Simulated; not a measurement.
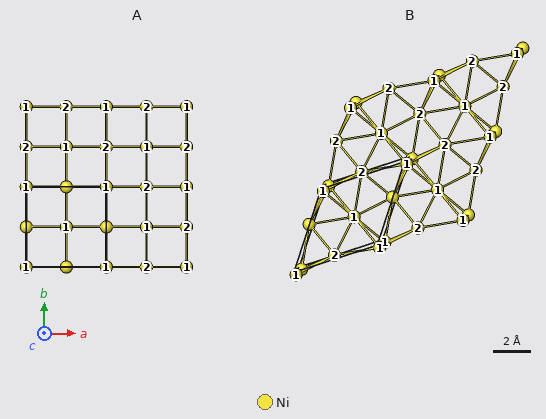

Two geometries of crystalline Ni (a generated structure, set up in I4_1/amd), drawn at one scale. One is the start of a relaxation, the other its converged end. A ball-and-stick model of the conventional cell (2 times the calculation's cell), repeated 2 × 2 × 1 with one cell outlined, seen along the c axis. Lengths and directions refer to the drawn axes.

All numbers below come from DFT, RPBE, plane waves (420 eV) with PAW, scalar-relativistic. Set-up: plane-wave cutoff 420 eV; k-point mesh 15 × 15 × 10; occupations fermi dirac; smearing width 0.05 eV; collinear spin; cell and atoms relaxed; force threshold 0.01 eV/Å; at most 60 steps.

Which of the two is the end point?

Structure B is the relaxed one. Phase: beta-Sn type. The largest moves relative to the cell, 0.18 Å, are those of Ni1 and Ni2. Ni2 goes along [−1 1 0]. The volume changes by −2.1 %, with a = b 4.382 → 4.827 Å (+10.2 %), c 2.393 → 2.509 Å (+4.9 %), α 90.0° → 105.1°, β 90.0° → 105.1°, γ 90.0° → 53.5°. Some distances before and after: Ni1–Ni1 3.322 → 2.509 Å, Ni1–Ni2 2.832 → 2.521 Å, Ni1–Ni2 (another image) 2.271 → 2.519 Å, Ni1–Ni1 (another image) 2.393 → 2.509 Å. New near contacts form: Ni1–Ni1 (3.32 → 2.51 Å), Ni2–Ni2 (3.32 → 2.51 Å). The space group (tolerance 0.01 Å) goes from I4_1/amd (No. 141) to P6_3/mmc (No. 194). After 27 accepted moves (30 points after the start) the energy has fallen by 458 meV per atom. The largest force component goes from 0.0011 to under 0.0001 eV/Å. The pressure goes from 13.20 to −0.02 GPa. At 3 points the geometry stayed and the basis and grid were re-selected for the new cell (energy shift of 76.9 meV per atom at most each time). The program noted that the starting moments weren't kept. The run took about 26 core-minutes on a shared host.
